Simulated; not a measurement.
A series of calculations on Mg3Sb2

### Relaxation

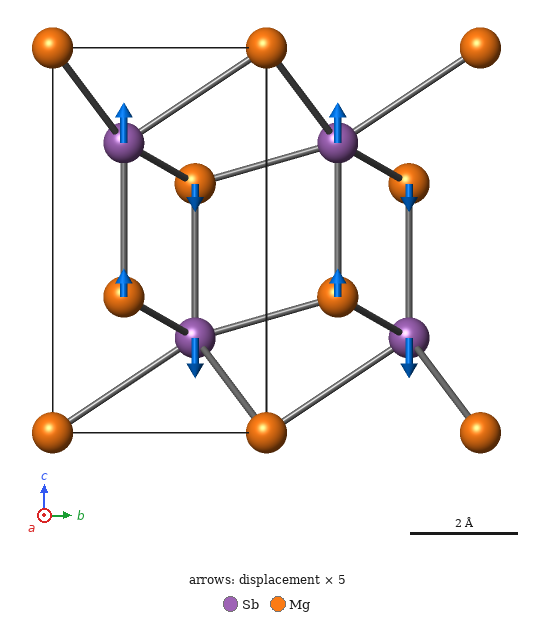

This is a relaxation of a crystal of Mg3Sb2 (built on the antiLa2O3 type). The starting structure is drawn; blue arrows show the displacements (the part carried along by the change of the cell is left out), 5 times their true length.

Style: ball-and-stick. Shown: the cell of the calculation, repeated 1 × 2 × 1 with one cell outlined, along the a axis.

The calculation used an electronic-structure code, DFT PBE, scalar-relativistic, plane waves, PAW.

The input:
```yaml
crystal:
  lattice:
    - [4.6195528346, 0.0, 0.0]
    - [-2.3097764173, 4.0006501089, 0.0]
    - [0.0, 0.0, 7.1979624665]
  atoms:
    - { symbol: Sb, position: [0.3333333333, 0.6666666667, 0.2467] }
    - { symbol: Sb, position: [0.6666666667, 0.3333333333, 0.7533] }
    - { symbol: Mg, position: [0.0, 0.0, 0.0] }
    - { symbol: Mg, position: [0.3333333333, 0.6666666667, 0.647] }
    - { symbol: Mg, position: [0.6666666667, 0.3333333333, 0.353] }
basis:
  ecutwfc: 420
  ecutrho_ratio: 4
kpoints:
  mp_grid: { grid: [8, 8, 4] }
hamiltonian:
  xc: pbe
scf:
  occupations: { method: gaussian, width: 0.05 }
output:
  forces: true
  stress: true
  eigenvalues: true
relax:
  f_tol: 0.01
  max_steps: 60
  cell: { stress_tol: 0.04 }
```

Command:
```bash
dft run input.yaml --threads 4 --pin off --max-ram 7168MiB --backend cpu --events-out ev --progress --plain --runs-dir out
```

Question: Atoms of which element are displaced furthest, and by how much?

Answer: Antimony: up to 0.15 Å, against 0.11 Å for magnesium.

Question: What happened in the run?

Answer: The largest moves relative to the cell, 0.15 Å, are those of Sb1 and Sb2. Sb2 goes along +c. By element the largest moves are Sb 0.15 Å, Mg 0.11 Å. The drawn cell changes at constant volume: a = b 4.620 → 4.596 Å (−0.5 %), c 7.198 → 7.271 Å (+1.0 %). Near-neighbour distances that change, for instance: Sb1–Mg3 3.204 → 3.120 Å, Sb1–Mg4 2.881 → 2.956 Å, Sb1–Mg5 2.775 → 2.847 Å. Bond angles that change, for instance: Sb1–Mg4–Sb2 106.0° → 111.2°, Sb2–Mg4–Sb2 112.7° → 107.6°, Sb1–Mg3–Sb2 87.7° → 85.1°. The space group stays P-3m1 (No. 164). After 4 accepted moves (5 points after the start) the energy has fallen by 29.1 meV per atom. The largest force component goes from 0.8 to 0.0029 eV/Å. Pressure: 1.02 GPa at the start and 0.00 GPa at the end. At 1 point the geometry stayed and the basis and grid were re-selected for the new cell (energy shift of less than 0.05 meV per atom at most each time).

### A change

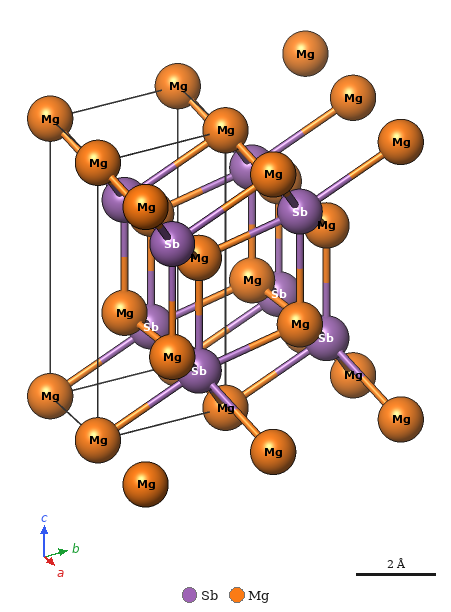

The starting point is crystalline Mg₃Sb₂ (built on the antiLa2O3 type). A ball-and-stick model of the cell of the calculation, repeated 2 × 2 × 1 with one cell outlined, seen slightly off an axis.

All numbers below come from DFT PBE, scalar-relativistic, plane waves, PAW. Set-up: plane-wave cutoff 420 eV; k-point mesh 8 × 8 × 4; occupations gaussian; smearing width 0.05 eV; no spin polarisation.

Change: The cell is strained by −2.0 % along c and none across it (volume −2.0 %), the atoms keeping their fractional coordinates. No relaxation follows.

> What does the calculation give for the changed structure?

It costs 2.9 meV per atom. Pressure: 0.0 GPa before, 0.9 GPa after. The principal stresses (compression positive) are 1.8 GPa along c and 0.5 GPa across it. The largest forces, 0.089 eV/Å, act on 2 Sb atoms of the calculation's cell. Among the bonded contacts that change: Mg–Sb 2.956 → 2.897 Å, Mg–Sb 3.120 → 3.103 Å, Mg–Sb 2.847 → 2.840 Å. The space group stays P-3m1 (No. 164).

The changed structure in the same view:

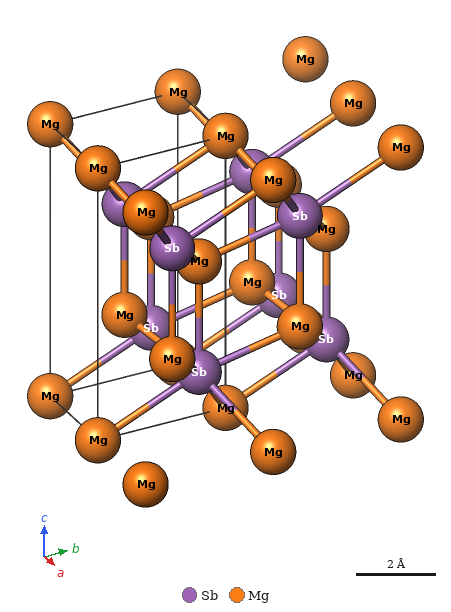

### Distortion

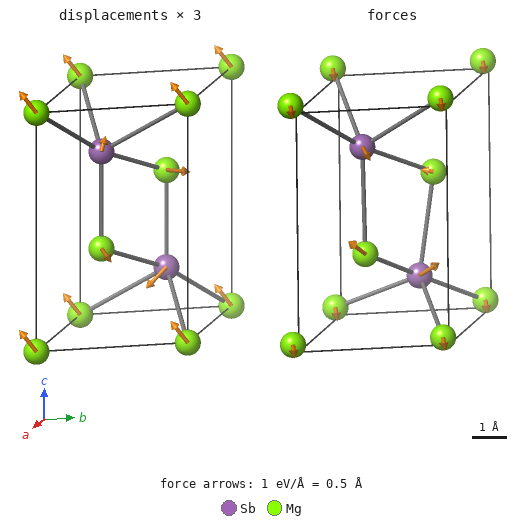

Left: crystalline Mg$_{3}$Sb$_{2}$ (built on the antiLa2O3 type), with orange arrows for the displacements applied to it (without the part that the change of the cell carries along). Right: the displaced structure with the computed forces. Besides, the cell is strained by +1.4 % along [2 2 −1], −0.9 % roughly along [2 0 1], −1.5 % along [0 3 1] (volume −1.0 %). The picture is a ball-and-stick view of the cell of the calculation, seen slightly off an axis.

All numbers below come from an electronic-structure code, DFT PBE, scalar-relativistic, plane waves, PAW. Settings: plane-wave cutoff 420 eV; k-point mesh 8 × 8 × 4; occupations gaussian; smearing width 0.05 eV; no spin polarisation.

**Describe the distortion and the response.**

Atoms are displaced by up to 0.30 Å (root mean square over those that move 0.24 Å) relative to the cell. No relaxation follows. It costs 125 meV per atom. Pressure: 0.0 GPa before, 1.4 GPa after. The principal stresses (compression positive) are 3.6 GPa along [3 −2 1], 1.4 GPa roughly along [2 3 1], −0.8 GPa along [3 1 −3]. The largest force is 1.7 eV/Å, on a Sb atom. The forces mostly point back along the displacements (cosine −0.80). Near-neighbour distances before and after: Mg–Sb 2.956 → 3.135 to 3.240 Å, Mg–Sb 2.847 → 2.576 to 3.083 Å, Mg–Sb 3.120 → 2.872 to 3.321 Å. The space group (tolerance 0.01 Å) goes from P-3m1 (No. 164) to P1 (No. 1).

Wall-clock times with 5 atoms in the input: PBE single point (2 runs), 1.9 to 11 s each; PBE cell relaxation, 12 s. They ran on 4 threads of Arm Neoverse V2. This isn't a like-for-like benchmark. The hosts were shared, and the program was a development build.
